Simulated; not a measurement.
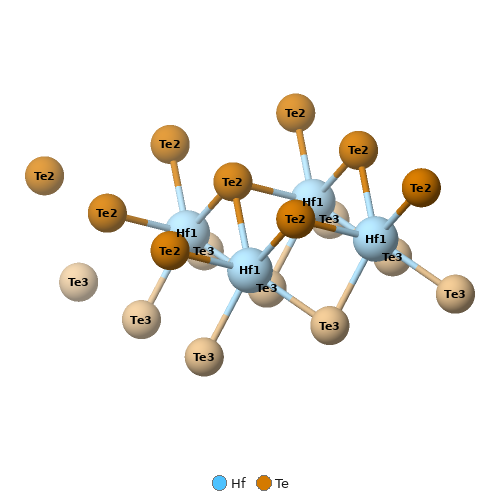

The system is Cl on a two-dimensional sheet of HfTe₂ of the 1H type (3 atoms of substrate and one adsorbate in a 1 × 1 cell); the picture shows it without the atoms that are moved over the map. Cl is moved over the surface cell; relaxed at each place: the height of the adsorbate's atoms; substrate rigid; the origin of the map has the adsorbate above Te2. Places are given modulo a cell vector. The map is drawn in real space over the plane of the surface. The grid has 6 × 6 points; 10 points were computed and 26 follow by symmetry. Energies are in meV, from the lowest grid point. With one adsorbate in each 1 × 1 cell, its nearest image is 3.9 Å away, so neighbouring adsorbates interact. The calculation used DFT PBE+D3(BJ), scalar-relativistic, plane waves, PAW. Settings: cutoff 420 eV, k-mesh 9×9×1, gaussian smearing 0.05 eV, spin-polarised.

Range: position of Cl4 along the first surface vector from 0.000 to 0.833; position of Cl4 along the second surface vector from 0.000 to 0.833.

Question: What will the energy surface look like?

Answer: The lowest grid point is at the top site over a surface Te atom, (0/6, 0/6) of the cell vectors. It is the only kind of minimum in the scanned range. The highest grid point, a threefold hollow over a second-layer Hf atom, (4/6, 2/6) of the cell vectors, lies 448 meV above the lowest. On the interpolated surface the easiest way out of the lowest well to its copy in the next cell or period passes a barrier of about 290 meV. At the lowest point the adsorbate has 1 Te at 2.40 Å as nearest neighbours, at the highest 3 Te at 3.05 Å. Its relaxed height above the top atom is 2.40 Å at the lowest and 2.08 Å at the highest point.

```tsv
second ↓, first →	0/6	1/6	2/6	3/6	4/6	5/6
5/6	17	36	210	210	36	17
4/6	99	210	351	210	99	80
3/6	318	210	210	318	282	282
2/6	99	36	99	282	448	282
1/6	17	17	80	282	282	80
0/6	0	17	99	318	99	17
```

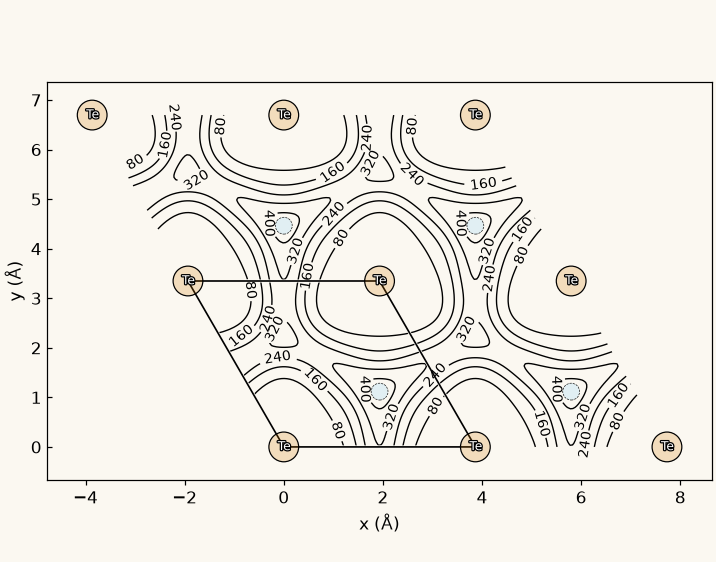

In the figure: contour lines labelled in meV, labelled circles for the atoms of the top layer and small ones for the second layer, the outline of one cell of the 2 × 2 shown. Between grid points the surface is interpolated.

Each point was launched as `dft run input.yaml --threads 2 --pin off --max-ram 6144MiB --backend cpu --events-out ev --progress --plain --runs-dir out`. The whole map (10 points run) took 24 min on 2 threads of Arm Neoverse V2, on a shared host.

PAW datasets: the set soft_1.
